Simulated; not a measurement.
A series of calculations on BeS

**1. Relaxation**

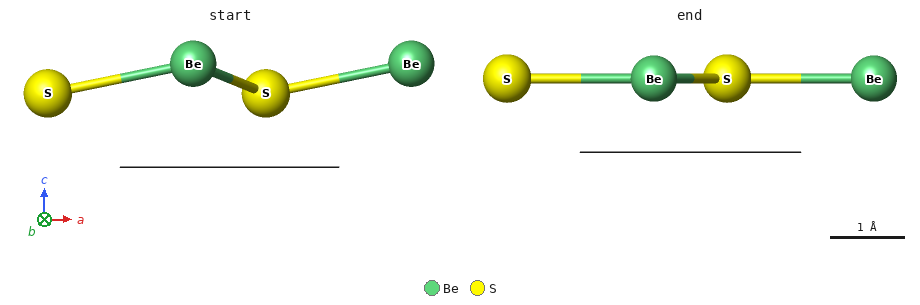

The structure of a slab of composition BeS (coarse preliminary run) before (left) and after (right) a relaxation, at one scale.

The picture is a ball-and-stick view of the 1 × 2 repeat of the cell, outlined in the plane, without the vacuum, seen along the b axis.

These are results of an electronic-structure code, DFT PBE+D3(BJ), scalar-relativistic, plane waves, PAW, not measurements.

Input
```yaml
crystal:
  lattice:
    - [3.4110831124, 0.0, 0.0]
    - [-1.7055415562, 2.9540846298, 0.0]
    - [0.0, 0.0, 28.0]
  atoms:
    - { symbol: Be, position: [0.3333333333, 0.6666666667, 0.5071785714] }
    - { symbol: S, position: [0.6666666667, 0.3333333333, 0.4928214286] }
  periodic: [true, true, false]
basis:
  ecutwfc: 420
kpoints:
  mp_grid: { grid: [6, 6, 1] }
hamiltonian:
  xc: pbe
  dispersion: d3bj
scf:
  occupations: { method: gaussian, width: 0.1 }
output:
  forces: true
  stress: true
  eigenvalues: true
relax:
  adjacent_minimum: "off"
  f_tol: 0.05
  max_steps: 80
  cell: { stress_2d_tol: 0.02 }
```

What changed between the two?

The energy falls by 0.134 eV per cell of the calculation in 4 accepted moves (5 points after the start). The largest force component goes from 0.78 to under 0.0001 eV/Å. At 1 point the geometry stayed and the basis and grid were re-selected for the new cell (energy shift of less than 0.05 meV per cell of the calculation at most each time). The largest moves relative to the cell and the layer's centre, 0.20 Å, are those of Be1 and S2. Be1 goes along the normal (−c). By element the largest moves are Be 0.20 Å, S 0.20 Å. In the plane the drawn cell goes a 3.411 → 3.441 Å (+0.9 %), b 6.822 → 6.882 Å (+0.9 %). Some distances before and after: Be1–S2 2.010 → 1.987 Å. Among the angles between lasting bonds that change: S2–Be1–S2 116.1° → 120.0°, Be1–S2–Be1 116.1° → 120.0°.

**2. A change**

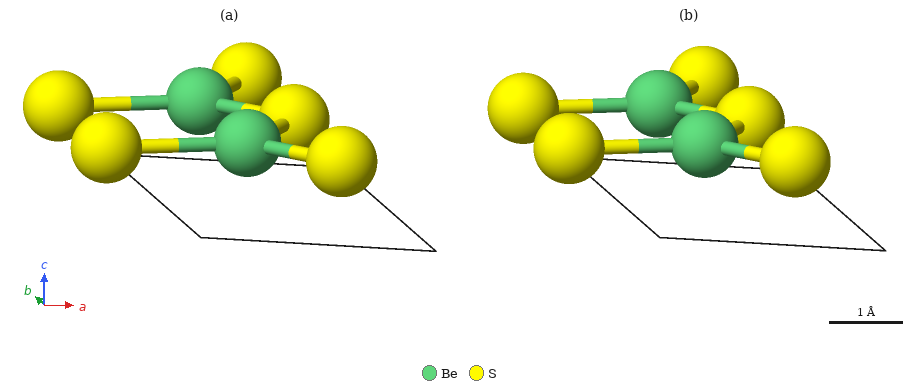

Left: a slab of composition BeS. Right: the same structure after one change, at the same scale. Style: ball-and-stick. Shown: the 1 × 2 repeat of the cell, outlined in the plane, without the vacuum, slightly off an axis.

Theory: DFT PBE+D3(BJ), scalar-relativistic, plane waves, PAW. Set-up: plane-wave cutoff 420 eV; k-point mesh 9 × 9 × 1; occupations gaussian; smearing width 0.02 eV; no spin polarisation.

**What was changed?**

The sheet is strained in its plane (biaxially) by −4.0 %. The atoms are relaxed.

**How do the computed properties respond?**

It costs 64.1 meV per atom. In the plane the drawn cell goes a 3.441 → 3.303 Å (−4.0 %), b 6.882 → 6.607 Å (−4.0 %). No atom moves by more than 0.005 Å relative to the cell and the layer's centre. Near-neighbour distances before and after: Be–S 1.987 → 1.907 Å. The space group stays P-6m2 (No. 187).

**3. Series**

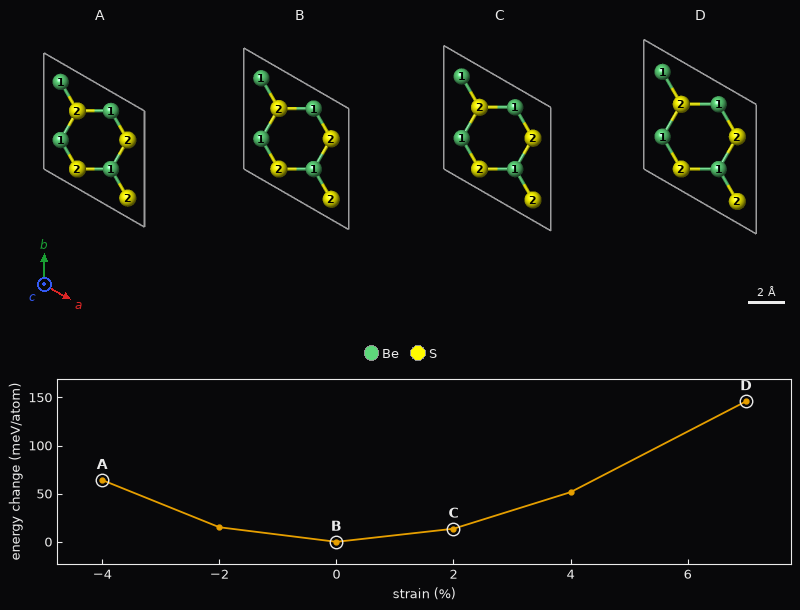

Members of a series of calculations on a slab of composition BeS, marked on the first curve. A ball-and-stick model of the 2 × 2 repeat of the cell, outlined in the plane, without the vacuum, seen along the c axis.

Method: DFT PBE+D3(BJ), scalar-relativistic, plane waves, PAW. Set-up: plane-wave cutoff 420 eV; k-point mesh 9 × 9 × 1; occupations gaussian; smearing width 0.02 eV; no spin polarisation.

**Describe the series.**

A sheet under strain in its plane, biaxially. A (strain −4.0 %): energy change 64.1 meV/atom. B (strain 0.0 %): energy change 0.0 meV/atom. C (strain 2.0 %): energy change 13.6 meV/atom. D (strain 7.0 %): energy change 146 meV/atom. The rest compares A with D. In the plane the drawn cell goes a 6.607 → 7.364 Å (+11.5 %), b 6.607 → 7.364 Å (+11.5 %). Among the bonded contacts that change: Be–S 1.907 → 2.126 Å.

Wall time of the runs with 2 atoms in the input, where recorded: PBE+D3(BJ) relaxation (5 runs), 7.9 to 11 s each; PBE+D3(BJ) cell relaxation (2 runs), 12 to 17 s each. They ran on one thread (processor not recorded). Each time covers all that its run computed. The program was a development build.
